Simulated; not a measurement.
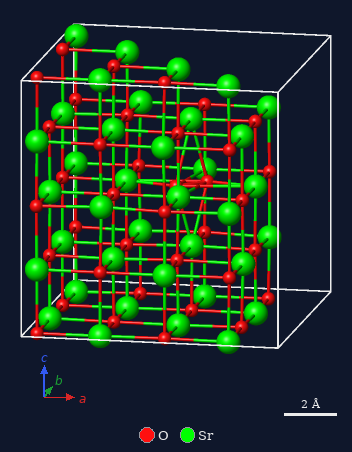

This is the input geometry for a relaxation of a defect cell of composition O33Sr32 (cell charge −1). The picture is a ball-and-stick view of the cell of the calculation (origin shifted), seen slightly off an axis.

The calculation used DFT, PBEsol, PAW, plane waves.

(plane-wave cutoff 420 eV; k-point mesh 1 × 1 × 1; mesh shifted by (0.25, 0.25, 0.25); collinear spin; atoms relaxed in a fixed cell; force threshold 0.03 eV/Å; at most 80 steps)

```
CELL_PARAMETERS angstrom
10.24549 0.00000 0.00000
0.00000 10.24549 0.00000
0.00000 0.00000 10.24549
ATOMIC_POSITIONS crystal
O 0.24808 0.00622 0.00122
O 0.25042 0.99880 0.49808
O 0.25244 0.49884 0.00299
O 0.20120 0.44783 0.49745
O 0.75308 0.99843 0.00035
O 0.74993 0.00084 0.49747
O 0.74917 0.49990 0.99928
O 0.74928 0.49832 0.49942
O 0.00044 0.25140 0.00054
O 0.99978 0.24719 0.50071
O 0.00154 0.74651 0.00247
O 0.99528 0.74810 0.50171
O 0.49733 0.24946 0.00288
O 0.50064 0.24869 0.49970
O 0.49831 0.75196 0.00349
O 0.50341 0.75093 0.50051
O 0.99783 0.00247 0.24867
O 0.99850 0.99823 0.74950
O 0.99788 0.50368 0.24700
O 0.00190 0.49986 0.75419
O 0.50071 0.00291 0.25082
O 0.50202 0.99954 0.75110
O 0.49813 0.50083 0.24950
O 0.49906 0.49974 0.75224
O 0.24720 0.24712 0.25440
O 0.25043 0.25041 0.74986
O 0.25116 0.74877 0.25308
O 0.25078 0.75198 0.75149
O 0.74984 0.25001 0.25012
O 0.74879 0.25140 0.75147
O 0.74900 0.74802 0.25078
O 0.74940 0.74631 0.74969
O 0.30235 0.55118 0.49729
Sr 0.99795 0.00068 0.00075
Sr 0.00320 0.99954 0.50520
Sr 0.00074 0.50123 0.99999
Sr 0.99693 0.50221 0.49834
Sr 0.49738 0.99885 0.00051
Sr 0.50095 0.99990 0.50194
Sr 0.50133 0.50250 0.00154
Sr 0.50131 0.49812 0.49874
Sr 0.25135 0.25130 0.99923
Sr 0.25225 0.24901 0.50044
Sr 0.25055 0.75115 0.00198
Sr 0.25317 0.74954 0.49875
Sr 0.75119 0.25074 0.00357
Sr 0.75077 0.25521 0.49717
Sr 0.75126 0.75070 0.99678
Sr 0.74966 0.75212 0.49860
Sr 0.24987 0.99788 0.24969
Sr 0.24388 0.99817 0.74867
Sr 0.25308 0.49746 0.25566
Sr 0.24942 0.49948 0.75042
Sr 0.75210 0.00020 0.24963
Sr 0.75268 0.00104 0.75038
Sr 0.74850 0.49908 0.24792
Sr 0.75065 0.50006 0.74835
Sr 0.99753 0.24788 0.24773
Sr 0.99841 0.24802 0.75296
Sr 0.00122 0.74913 0.24684
Sr 0.00281 0.74857 0.74964
Sr 0.50401 0.24936 0.25079
Sr 0.49840 0.25116 0.74895
Sr 0.50348 0.75038 0.24475
Sr 0.50081 0.74743 0.75239
```

Q: What does the optimiser find from here?

A: The largest move is that of O4, 1.21 Å along [−1 −1 −2]. Largest moves by element: O 1.21 Å, Sr 0.26 Å. The lattice vectors keep their values. Near-neighbour distances that change, for instance: O4–Sr58 3.885 → 2.457 Å, O4–Sr53 2.691 → 3.906 Å, O4–Sr41 3.118 → 3.904 Å, O4–Sr45 3.137 → 3.905 Å. New near contacts form, among them: O4–Sr58 (3.89 → 2.46 Å). Near contacts open, among them: O4–Sr53 (2.69 → 3.91 Å). Bond angles that change, for instance: Sr52–O33–Sr53 146.9° → 169.1°, Sr41–O33–Sr45 118.9° → 99.2°, Sr37–O4–Sr52 98.8° → 118.0°. After 10 geometry steps the energy has fallen by 2.962 eV per cell of the calculation. The largest force component goes from 3.5 to 0.0075 eV/Å. The run took 20 s on 1 × NVIDIA GB300 Max-Q with 8 threads of Arm Neoverse-V2, peak memory 2 GiB.

History of the run:

```json
{"step": "0", "E − E(0), meV/atom": "0.00", "largest force component, eV/Å": "3.5019"}
{"step": "1", "E − E(0), meV/atom": "-17.13", "largest force component, eV/Å": "0.6601"}
{"step": "2", "E − E(0), meV/atom": "-23.58", "largest force component, eV/Å": "1.6254"}
{"step": "3", "E − E(0), meV/atom": "-34.14", "largest force component, eV/Å": "1.5467"}
{"step": "4", "E − E(0), meV/atom": "-37.17", "largest force component, eV/Å": "0.5403"}
{"step": "5", "E − E(0), meV/atom": "-41.42", "largest force component, eV/Å": "0.3170"}
{"step": "6", "E − E(0), meV/atom": "-42.91", "largest force component, eV/Å": "0.3083"}
{"step": "7", "E − E(0), meV/atom": "-44.48", "largest force component, eV/Å": "0.2713"}
{"step": "8", "E − E(0), meV/atom": "-45.22", "largest force component, eV/Å": "0.1703"}
{"step": "9", "E − E(0), meV/atom": "-45.56", "largest force component, eV/Å": "0.0392"}
{"step": "10", "E − E(0), meV/atom": "-45.57", "largest force component, eV/Å": "0.0075"}
```

After the run, drawn alike:

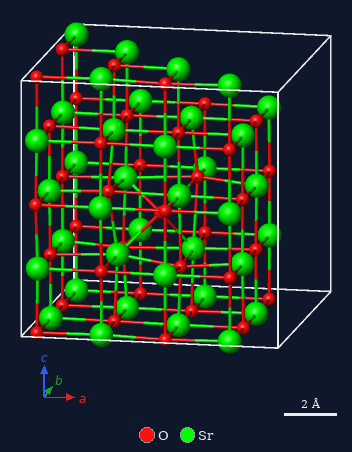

Limits of the set-up: the cell is charged, on a uniform background, and energies carry no finite-size correction.
